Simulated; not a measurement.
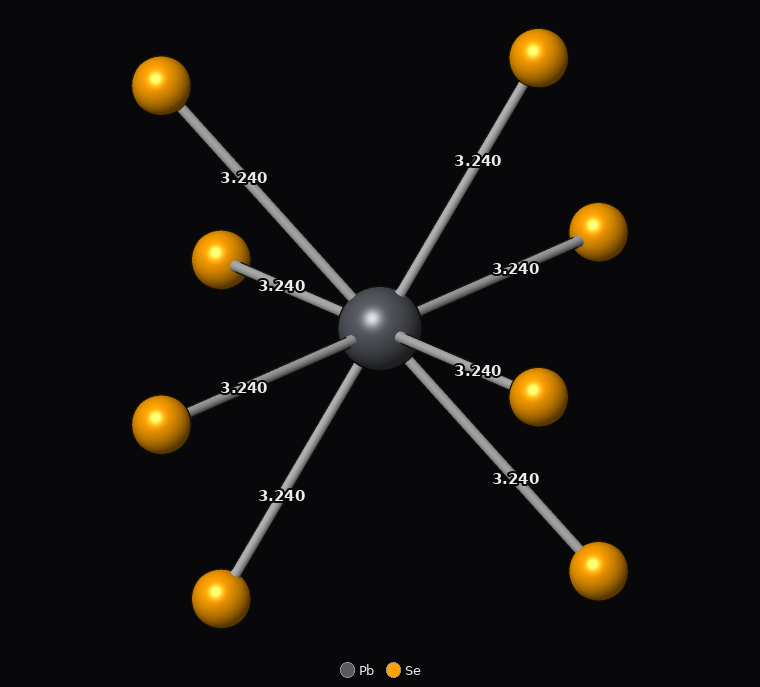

The surroundings of site Pb1 (at 0.000, 0.000, 0.000) in PbSe (Pm-3m, No. 221), with bond lengths in Å.

The cell is taken from coordinates from a relaxation with DFT, r2SCAN+rVV10, plane waves, PAW; the starting structure was generated, so it need not be a known form of this composition.

```
CELL_PARAMETERS angstrom
3.74152 0.00000 0.00000
0.00000 3.74152 0.00000
0.00000 0.00000 3.74152
ATOMIC_POSITIONS crystal
Pb 0.00000 0.00000 0.00000
Se 0.50000 0.50000 0.50000
```

Bond valence s = exp((R0 − d)/b), R0 fitted to published crystal structures with b = 0.37 Å; R0 in Å: Pb2+–Se 2.655.

**Calculate the bond-valence sum of Pb1 from the bonds drawn.**

8 × 0.206 = 1.65 v.u., against a formal valence of 2: underbonded (bonds long for this ion) by 0.35.

**And over the whole structure?**

```csv
site,"x, y, z",formal valence,bond-valence sum,difference
Pb1,"0.000, 0.000, 0.000",+2,1.64,-0.36
Se1,"0.500, 0.500, 0.500",−2,1.64,-0.36
```

These sums include all anions within 5 Å. The global instability index (root mean square of the differences over all atoms) is 0.36 v.u.: above 0.2, which by the usual rule of thumb marks a strained structure, or a parameter that doesn't suit the bond.

Timing: the r2SCAN+rVV10 relaxation behind this (2 atoms in its input) took 19 s of wall time on 2 threads of Arm Neoverse N1, with a peak memory of 0.55 GiB. Command: `dft run input.yaml --threads 2 --pin off --max-ram 2211MiB --backend cpu --events-out ev --progress --plain --runs-dir out`. The host was shared, so the time is rough. The program was a development build.
